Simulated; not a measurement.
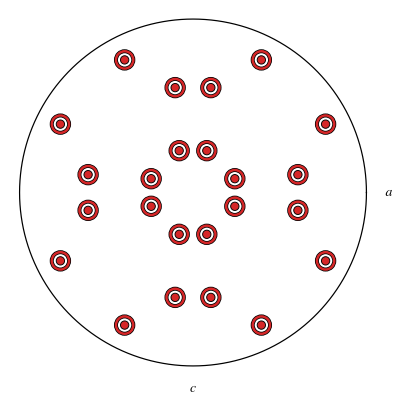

Stereographic projection: filled dots lie in the upper hemisphere, open rings in the lower. The b axis points at the viewer. The poles are all faces of one general form. Computed from the symmetry operations of a computed or model structure of composition SrTe, which need not be its known form.

Q: Identify the point group and its elements.

A: m-3m (Oh), order 48, cubic system: three fourfold axes, four threefold axes, six twofold axes, nine mirror planes, an inversion centre.

Q: Can such a crystal be piezoelectric, pyroelectric or chiral?

A: It is centrosymmetric, so neither piezoelectric nor pyroelectric; it is not chiral.

Run time: the PBE single point behind this (2 atoms in its input) took 0.33 s on 4 threads of Arm Neoverse V2. The host was shared, and the program was a development build.
